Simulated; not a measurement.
BAs: geometry relaxation (part 2 of 2)

The same run, continued: BAs (P6₃/mmc, 4 atoms in the cell); DFT, r2SCAN+rVV10, plane waves, PAW, no spin polarisation; cutoff 500 eV, 12×12×4 k-mesh, Fermi–Dirac smearing of 0.03 eV. The structure was built on a prototype by a generator. The geometry comes from this level: PBEsol.

Geometry of the input (Å; fractional positions):
```
3.2233  0.0000  0.0000
-1.6116  2.7914  0.0000
0.0000  0.0000  5.4057
B  0.0000  0.0000  0.0000
B  0.0000  0.0000  0.5000
As 0.3333  0.6667  0.2500
As 0.6667  0.3333  0.7500
```

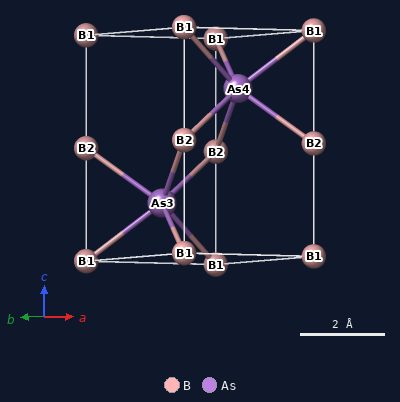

Figure 1. The geometry at step 2 of the log (ball-and-stick view of the cell of the calculation, seen at an oblique angle; atoms are numbered from 1 in the order of the input).

Output, continued:
```
relax step   4: F+E_penalty+E_count = -10035.49118834 eV  Δ(F+E_penalty+E_count) = +8.492e-4 eV  max|allowed force component| = 3.527e-17 eV/Å  Δτ_max = 0.0000 Å  P = -0.325 GPa  Ω = 49.562 Å³  energy of the carried Pulay correction = -1.540e-4 eV  (6 SCF iters, dr2 threshold 4.55e-8 eV, rejected (line search))
Crystal: 4 atoms, lattice volume = 49.403 Å³
rVV10 density: all electrons in the spheres
iter 1 solved again at ethr=1.12e-7 eV; its pass at ethr=3.10e-3 eV (dr2=4.02e-5 eV) is discarded
SCF iter   1: F=—  HF=-10035.491881 eV  |F-HF|=—  |Δ(HF+E_count)|=         —  Δρ=3.68e-4  dr2=3.70e-5  dr2_τ=5.50e-5  ethr=1.12e-7  ⟨swp⟩=2.1  Hψ=6980  notcnv=0
preconditioner: auto → Kerker (q_TF=auto, 2.588 Å⁻¹)  [metal: Δε(μ)=0.027 eV  Ē_g=9.790 eV  σ=0.030 eV  W_gap=0.22  n_scr=22 (ndim 8)  ℏωp=21.1 eV  f_vac=0.000  D(μ)=1.33/eV (n_scr^D=2)]
SCF iter   2: F=—  HF=-10035.492069 eV  |F-HF|=—  |Δ(HF+E_count)|=   1.88e-4  Δρ=2.31e-4  dr2=1.39e-5  dr2_τ=1.36e-7  ethr=1.03e-7  ⟨swp⟩=2.0  Hψ=1703  notcnv=0
SCF iter   3: F=—  HF=-10035.492082 eV  |F-HF|=—  |Δ(HF+E_count)|=   1.26e-5  Δρ=4.40e-5  dr2=8.11e-7  dr2_τ=3.70e-8  ethr=3.85e-8  ⟨swp⟩=2.0  Hψ=1703  notcnv=0
SCF iter   4: F=—  HF=-10035.492082 eV  |F-HF|=—  |Δ(HF+E_count)|=   1.58e-8  Δρ=2.10e-5  dr2=2.33e-7  dr2_τ=1.82e-9  ethr=2.25e-9  ⟨swp⟩=2.6  Hψ=1691  notcnv=0
SCF iter   5: F=—  HF=-10035.492082 eV  |F-HF|=—  |Δ(HF+E_count)|=   1.16e-7  Δρ=6.35e-6  dr2=2.66e-8  dr2_τ=2.25e-10  ethr=6.47e-10  ⟨swp⟩=2.0  Hψ=1688  notcnv=0
SCF iter   6: F=—  HF=-10035.492082 eV  |F-HF|=—  |Δ(HF+E_count)|=   1.66e-9  Δρ=4.37e-6  dr2=1.32e-8  dr2_τ=1.60e-10  ethr=7.39e-11  ⟨swp⟩=2.0  Hψ=2202  notcnv=0
SCF iter   7: F=—  HF=-10035.492082 eV  |F-HF|=—  |Δ(HF+E_count)|=   1.29e-9  Δρ=6.19e-7  dr2=2.13e-10  dr2_τ=3.02e-12  ethr=3.68e-11  ⟨swp⟩=2.0  Hψ=1697  notcnv=0
SCF iter   8: F=-10035.492082 eV  HF=-10035.492082 eV  |F-HF|=5.46e-12  |Δ(HF+E_count)|=  7.46e-11  Δρ=1.85e-7  dr2=2.35e-11  dr2_τ=3.01e-13  ethr=1.00e-12  ⟨swp⟩=4.0  Hψ=3978  notcnv=0
SCF 5 converged in 8 iterations: F = -10035.492082 eV  dr2 = 2.35e-11
relax step   5: F+E_penalty+E_count = -10035.49208203 eV  Δ(F+E_penalty+E_count) = -4.447e-5 eV  max|allowed force component| = 2.949e-17 eV/Å  Δτ_max = 0.0000 Å  P = -0.017 GPa  Ω = 49.403 Å³  energy of the carried Pulay correction = -1.322e-4 eV  (8 SCF iters, accepted)
Crystal: 4 atoms, lattice volume = 49.405 Å³
rVV10 density: all electrons in the spheres
iter 1 solved again at ethr=9.01e-9 eV; its pass at ethr=3.10e-3 eV (dr2=3.24e-6 eV) is discarded
SCF iter   1: F=—  HF=-10035.492104 eV  |F-HF|=—  |Δ(HF+E_count)|=         —  Δρ=9.84e-5  dr2=3.03e-6  dr2_τ=1.54e-6  ethr=9.01e-9  ⟨swp⟩=2.1  Hψ=6795  notcnv=0
preconditioner: auto → Kerker (q_TF=auto, 2.588 Å⁻¹)  [metal: Δε(μ)=0.045 eV  Ē_g=9.790 eV  σ=0.030 eV  W_gap=0.35  n_scr=22 (ndim 8)  ℏωp=21.1 eV  f_vac=0.000  D(μ)=1.24/eV (n_scr^D=2)]
SCF iter   2: F=—  HF=-10035.492108 eV  |F-HF|=—  |Δ(HF+E_count)|=   4.24e-6  Δρ=6.42e-5  dr2=1.21e-6  dr2_τ=9.38e-9  ethr=8.42e-9  ⟨swp⟩=2.0  Hψ=1690  notcnv=0
SCF iter   3: F=—  HF=-10035.492109 eV  |F-HF|=—  |Δ(HF+E_count)|=   7.32e-7  Δρ=8.27e-6  dr2=3.86e-8  dr2_τ=1.49e-9  ethr=3.36e-9  ⟨swp⟩=2.0  Hψ=1694  notcnv=0
SCF iter   4: F=-10035.492109 eV  HF=-10035.492109 eV  |F-HF|=2.73e-9  |Δ(HF+E_count)|=   1.72e-8  Δρ=4.54e-6  dr2=1.13e-8  dr2_τ=9.89e-11  ethr=1.07e-10  ⟨swp⟩=3.9  Hψ=3665  notcnv=0
SCF 6 converged in 4 iterations: F = -10035.492109 eV  dr2 = 1.13e-8
relax step   6: F+E_penalty+E_count = -10035.49210916 eV  Δ(F+E_penalty+E_count) = -2.713e-5 eV  max|allowed force component| = 1.388e-17 eV/Å  Δτ_max = 0.0000 Å  P = +0.001 GPa  Ω = 49.405 Å³  energy of the carried Pulay correction = -1.313e-4 eV  (4 SCF iters, dr2 threshold 3.84e-8 eV, accepted)
rVV10 density: all electrons in the spheres
Initial wavefunctions: pseudopotential atomic-orbital guess (no wavefunctions were taken with the density)
iter 1 solved again at ethr=1.78e-8 eV; its pass at ethr=3.10e-3 eV (dr2=6.39e-6 eV) is discarded
SCF iter   1: F=—  HF=-10035.492241 eV  |F-HF|=—  |Δ(HF+E_count)|=         —  Δρ=1.03e-5  dr2=1.58e-8  dr2_τ=1.99e-8  ethr=1.78e-8  ⟨swp⟩=3.5  Hψ=8406  notcnv=0
preconditioner: auto → Kerker (q_TF=auto, 2.588 Å⁻¹)  [metal: Δε(μ)=0.046 eV  Ē_g=9.790 eV  σ=0.030 eV  W_gap=0.36  n_scr=22 (ndim 8)  ℏωp=21.1 eV  f_vac=0.000  D(μ)=1.24/eV (n_scr^D=2)]
SCF iter   2: F=—  HF=-10035.492241 eV  |F-HF|=—  |Δ(HF+E_count)|=   4.96e-9  Δρ=6.25e-6  dr2=9.02e-9  dr2_τ=9.28e-10  ethr=4.40e-11  ⟨swp⟩=2.0  Hψ=2276  notcnv=0
SCF iter   3: F=—  HF=-10035.492241 eV  |F-HF|=—  |Δ(HF+E_count)|=   2.09e-8  Δρ=2.28e-6  dr2=2.21e-9  dr2_τ=6.19e-11  ethr=2.51e-11  ⟨swp⟩=2.0  Hψ=1701  notcnv=0
SCF iter   4: F=—  HF=-10035.492241 eV  |F-HF|=—  |Δ(HF+E_count)|=   1.43e-9  Δρ=6.45e-7  dr2=1.30e-10  dr2_τ=8.87e-12  ethr=6.15e-12  ⟨swp⟩=2.9  Hψ=2256  notcnv=0
SCF iter   5: F=-10035.492241 eV  HF=-10035.492241 eV  |F-HF|=1.09e-11  |Δ(HF+E_count)|=  2.22e-10  Δρ=1.31e-7  dr2=8.48e-12  dr2_τ=7.77e-13  ethr=1.00e-12  ⟨swp⟩=4.0  Hψ=3971  notcnv=0
SCF 7 converged in 5 iterations: F = -10035.492241 eV  dr2 = 8.48e-12
relax step   7: F+E_penalty+E_count = -10035.49224133 eV  Δ(F+E_penalty+E_count) = -1.322e-4 eV  max|allowed force component| = 2.024e-17 eV/Å  Δτ_max = 0.0000 Å  P = +0.002 GPa  Ω = 49.405 Å³  stress off target by 1.84e-2 GPa  SCF on the basis re-selected at this cell (its energy is not comparable with the rows above)  (5 SCF iters)
basis re-selected at this cell: Δ(F+E_penalty+E_count) = -1.322e-4 eV, ΔP = +0.001 GPa vs the last step (what re-selecting the basis moved, of the pressure what is left beyond the Pulay correction that the steps carried, after the strain that the cell walked since its last selection, with what the two solves' SCF thresholds leave and, on support functions, any second-order correction that the steps lacked; it is no measure of the basis error at this ecutwfc). This SCF's stress stands 1.84e-2 GPa from its target on what of the cell is left free (relax.cell.stress_tol is 5.00e-2 GPa) and its largest allowed force component is 2.02e-17 eV/Å (relax.f_tol is 1.00e-2 eV/Å): within both
SCF converged after 5 iterations
Free energy (F): -10035.492241 eV
Harris-Foulkes:  -10035.492241 eV  (|F-HF|=1.09e-11)
Internal energy: -10035.488752 eV  (E = F + TS)
E sigma→0 (E₀):  -10035.490497 eV
Entropy (-TS):   -0.003489 eV (-0.872 meV/atom)
Fermi energy:    12.826831 eV
--- Per-component energies (eV) ---
  E_band       = -383.844707
  E_kinetic    = 294.298579
  E_local      = -3046.665465  (includes V_loc(G=0)·N_el)
  E_nonlocal   = -1313.748038
  E_hartree    = 1742.517042
  E_xc         = -206.668104
  E_vxc        = -248.560619  (∫ρ·V_xc dr)
  E_paw        = -3856.213167  (= ΣΔE_a)
  E_vpaw       = 432.922809  (= ΣTr[D̂ρ^β])
  E_aug_tail   = -0.000009  (compensation charges beyond the density's cutoff)
  E_vtau       = 12.873917  (kinetic-family band-sum trace: ∫τ·v_τ [+ j·A + Jᵃ·Aᵃ] dr)
  E_ewald      = -3646.057892
  E_core_change = -2.951700  (= ΣΔE_core)
  E_smearing   = -0.003489  (= −TS)
  E_closure    = 0.000000  (closes the sum)
  Σ components = -10035.492241   (vs F -10035.492241, Δ=0.00e0)
--- Forces (eV/Å), atoms counted from 1 ---
  atom   1  B      0.00000000    -0.00000000     0.00000000
  atom   2  B      0.00000000    -0.00000000     0.00000000
  atom   3  As     0.00000000     0.00000000     0.00000000
  atom   4  As     0.00000000    -0.00000000     0.00000000
  max |Σ_I F_I| component: 4.63e-18 eV/Å
--- Stress (GPa, compression-positive) ---
       -0.006216      -0.000000       0.000000
       -0.000000      -0.006216       0.000000
        0.000000       0.000000       0.018402
  P = ⅓ Tr σ = 0.0020 GPa (0.020 kbar)
--- Relaxed structure (6 steps of the walk, 5 accepted, 1 SCFs on fresh bases) ---
  F+E_penalty+E_count = -10035.49224133 eV   max|allowed force component| = 2.024e-17 eV/Å   (the final SCF, on the basis selected at the relaxed cell)
  cell:  # Å, volume = 49.4054 Å³
    - [3.2450490462678387, 0.0, 0.0]
    - [-1.6225245231339194, 2.8102949105944126, 0.0]
    - [0.0, 0.0, 5.417529433951418]
  atoms:
    - { symbol: B, position: [2.1169227893533192e-35, -1.0207319499665025e-34, 0.0] }
    - { symbol: B, position: [-1.4236390428909193e-35, -7.328080004943926e-35, 0.5] }
    - { symbol: As, position: [0.33333333333333337, 0.6666666666666669, 0.25] }
    - { symbol: As, position: [0.6666666666666667, 0.33333333333333337, 0.75] }
```

Trajectory as extended XYZ (Å, eV, eV/Å), 7 frames, from step=1 to step=7:
```
4
Lattice="3.2233 0.0000 0.0000 -1.6116 2.7914 0.0000 0.0000 0.0000 5.4057" Properties=species:S:1:pos:R:3:forces:R:3 step=1 energy=-10035.48742 pressure_GPa=2.05
B     0.0000    0.0000    0.0000    0.0000   0.0000   0.0000
B     0.0000    0.0000    2.7029    0.0000   0.0000   0.0000
As    0.0000    1.8610    1.3514    0.0000   0.0000   0.0000
As    1.6116    0.9305    4.0543    0.0000   0.0000   0.0000
4
Lattice="3.2379 0.0000 0.0000 -1.6190 2.8041 0.0000 0.0000 0.0000 5.4308" Properties=species:S:1:pos:R:3:forces:R:3 step=2 energy=-10035.49193 pressure_GPa=0.19
B     0.0000    0.0000    0.0000    0.0000   0.0000   0.0000
B     0.0000    0.0000    2.7154    0.0000   0.0000   0.0000
As    0.0000    1.8694    1.3577    0.0000   0.0000   0.0000
As    1.6190    0.9347    4.0731    0.0000   0.0000   0.0000
4
Lattice="3.2416 0.0000 0.0000 -1.6208 2.8073 0.0000 0.0000 0.0000 5.4272" Properties=species:S:1:pos:R:3:forces:R:3 step=3 energy=-10035.49204 pressure_GPa=0.01
B     0.0000    0.0000    0.0000    0.0000   0.0000   0.0000
B     0.0000    0.0000    2.7136    0.0000   0.0000   0.0000
As    0.0000    1.8715    1.3568    0.0000   0.0000   0.0000
As    1.6208    0.9358    4.0704    0.0000   0.0000   0.0000
4
Lattice="3.2550 0.0000 0.0000 -1.6275 2.8189 0.0000 0.0000 0.0000 5.4014" Properties=species:S:1:pos:R:3:forces:R:3 step=4 energy=-10035.49119 pressure_GPa=-0.33 accepted=F
B     0.0000    0.0000    0.0000    0.0000   0.0000   0.0000
B     0.0000    0.0000    2.7007    0.0000   0.0000   0.0000
As    0.0000    1.8793    1.3504    0.0000   0.0000   0.0000
As    1.6275    0.9396    4.0511    0.0000   0.0000   0.0000
4
Lattice="3.2432 0.0000 0.0000 -1.6216 2.8087 0.0000 0.0000 0.0000 5.4235" Properties=species:S:1:pos:R:3:forces:R:3 step=5 energy=-10035.49208 pressure_GPa=-0.02
B     0.0000    0.0000    0.0000    0.0000   0.0000   0.0000
B     0.0000    0.0000    2.7117    0.0000   0.0000   0.0000
As    0.0000    1.8725    1.3559    0.0000   0.0000   0.0000
As    1.6216    0.9362    4.0676    0.0000   0.0000   0.0000
4
Lattice="3.2450 0.0000 0.0000 -1.6225 2.8103 0.0000 0.0000 0.0000 5.4175" Properties=species:S:1:pos:R:3:forces:R:3 step=6 energy=-10035.49211 pressure_GPa=0.00
B     0.0000    0.0000    0.0000    0.0000   0.0000   0.0000
B     0.0000    0.0000    2.7088    0.0000   0.0000   0.0000
As    0.0000    1.8735    1.3544    0.0000   0.0000   0.0000
As    1.6225    0.9368    4.0631    0.0000   0.0000   0.0000
4
Lattice="3.2450 0.0000 0.0000 -1.6225 2.8103 0.0000 0.0000 0.0000 5.4175" Properties=species:S:1:pos:R:3:forces:R:3 step=7 energy=-10035.49224 pressure_GPa=0.00
B     0.0000    0.0000    0.0000    0.0000   0.0000   0.0000
B     0.0000    0.0000    2.7088    0.0000   0.0000   0.0000
As    0.0000    1.8735    1.3544    0.0000   0.0000   0.0000
As    1.6225    0.9368    4.0631    0.0000   0.0000   0.0000
```

Summary:

| quantity | value |
| --- | --- |
| outcome | converged |
| space group (tolerance 0.01 Å) | P6₃/mmc (194) |
| electrons treated | 36 |
| free energy | −10035.4922 eV |
| Fermi energy | 12.827 eV |
| pressure | 0.00 GPa |
| final volume | 49.41 Å³ |
| largest force (length of the vector) at the end | under 0.001 eV/Å |
| final cell | a = 3.245 Å, b = 3.245 Å, c = 5.418 Å, α = 90.00°, β = 90.00°, γ = 120.00° |
| hardware | 2 threads of Arm Neoverse V1, 24 GiB of memory available, shared host |
| wall time | 29 s (CPU time 57 s) |
| peak memory | 0.54 GiB |
